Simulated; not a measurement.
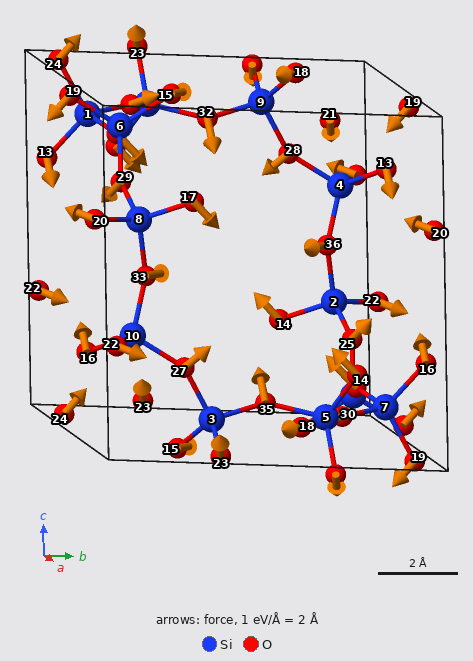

Starting geometry of solid SiO$_{2}$ (a generated structure, set up in R-3m) with the computed forces as orange arrows. The picture is a ball-and-stick view of the cell of the calculation, seen slightly off an axis.

The calculation used DFT, PBE, plane-wave PAW, default files, scalar-relativistic.

Input file:
```yaml
crystal:
  lattice:
    - [6.6832478114, 3.858574923, 4.8614875687]
    - [-6.6832478114, 3.858574923, 4.8614875687]
    - [0.0, -7.717149846, 4.8614875687]
  atoms:
    - { symbol: Si, position: [0.3342762193, 0.1054204825, 0.8752381862] }
    - { symbol: Si, position: [0.1054204825, 0.8752381862, 0.3342762193] }
    - { symbol: Si, position: [0.8752381862, 0.3342762193, 0.1054204825] }
    - { symbol: Si, position: [0.1247618138, 0.8945795175, 0.6657237807] }
    - { symbol: Si, position: [0.8945795175, 0.6657237807, 0.1247618138] }
    - { symbol: Si, position: [0.6657237807, 0.1247618138, 0.8945795175] }
    - { symbol: Si, position: [0.6657237807, 0.8945795175, 0.1247618138] }
    - { symbol: Si, position: [0.8945795175, 0.1247618138, 0.6657237807] }
    - { symbol: Si, position: [0.1247618138, 0.6657237807, 0.8945795175] }
    - { symbol: Si, position: [0.8752381862, 0.1054204825, 0.3342762193] }
    - { symbol: Si, position: [0.1054204825, 0.3342762193, 0.8752381862] }
    - { symbol: Si, position: [0.3342762193, 0.8752381862, 0.1054204825] }
    - { symbol: O, position: [0.2631181805, 0.0, 0.7368818195] }
    - { symbol: O, position: [0.0, 0.7368818195, 0.2631181805] }
    - { symbol: O, position: [0.7368818195, 0.2631181805, 0.0] }
    - { symbol: O, position: [0.7368818195, 0.0, 0.2631181805] }
    - { symbol: O, position: [0.0, 0.2631181805, 0.7368818195] }
    - { symbol: O, position: [0.2631181805, 0.7368818195, 0.0] }
    - { symbol: O, position: [0.6744800195, 0.9761431857, 0.9761431857] }
    - { symbol: O, position: [0.9761431857, 0.9761431857, 0.6744800195] }
    - { symbol: O, position: [0.9761431857, 0.6744800195, 0.9761431857] }
    - { symbol: O, position: [0.0238568143, 0.0238568143, 0.3255199805] }
    - { symbol: O, position: [0.0238568143, 0.3255199805, 0.0238568143] }
    - { symbol: O, position: [0.3255199805, 0.0238568143, 0.0238568143] }
    - { symbol: O, position: [0.2518120148, 0.8933184751, 0.2518120148] }
    - { symbol: O, position: [0.2518120148, 0.2518120148, 0.8933184751] }
    - { symbol: O, position: [0.8933184751, 0.2518120148, 0.2518120148] }
    - { symbol: O, position: [0.1066815249, 0.7481879852, 0.7481879852] }
    - { symbol: O, position: [0.7481879852, 0.1066815249, 0.7481879852] }
    - { symbol: O, position: [0.7481879852, 0.7481879852, 0.1066815249] }
    - { symbol: O, position: [0.5, 0.8469655168, 0.1530344832] }
    - { symbol: O, position: [0.1530344832, 0.5, 0.8469655168] }
    - { symbol: O, position: [0.8469655168, 0.1530344832, 0.5] }
    - { symbol: O, position: [0.5, 0.1530344832, 0.8469655168] }
    - { symbol: O, position: [0.8469655168, 0.5, 0.1530344832] }
    - { symbol: O, position: [0.1530344832, 0.8469655168, 0.5] }
kpoints:
  mp_grid: { grid: [3, 3, 3] }
scf:
  occupations: { method: fermi_dirac, width: 0.02 }
hamiltonian:
  xc: pbe
  pseudopotentials: { kind: paw }
output:
  forces: true
  stress: true
  populations: true
  efg: { quadrupole_moments_barn: { O: -0.02558 }, contact_densities: true }
relax:
  f_tol: 0.02
  max_steps: 60
```

Launched with:
```bash
dft run input.yaml --threads 4 --pin off --max-ram 8192MiB --backend cpu --events-out ev --progress --plain --runs-dir out
```

What follows when this structure is relaxed?

Answer. It isn't relaxed: the largest force vector, on O atoms, is 0.59 eV/Å. The final displacements follow the starting forces only in part (cosine between the two patterns 0.30). After 6 geometry steps the energy has fallen by 12.5 meV per atom. Largest force component: 0.59 eV/Å at the start, 0.0062 eV/Å at the end. The largest moves, 0.21 Å, are those of O19, O20, O21, O22, O23 and O24. O20 goes along −c. Largest moves by element: O 0.21 Å, Si 0.05 Å. The cell doesn't change. Some distances before and after: Si10–O33 1.586 → 1.611 Å, Si10–O16 1.596 → 1.613 Å, Si10–O22 1.598 → 1.615 Å, Si10–O27 1.584 → 1.598 Å. Bond angles that change, for instance: Si8–O33–Si10 142.7° → 130.2°, Si1–O24–Si12 148.6° → 150.9°, Si9–O18–Si12 147.3° → 149.5°. The space group stays R-3m (No. 166).

Cost: the run behind this (36 atoms in its input) took 61 s on 4 threads of Arm Neoverse V2. The host was shared with other jobs. The program was a development build.
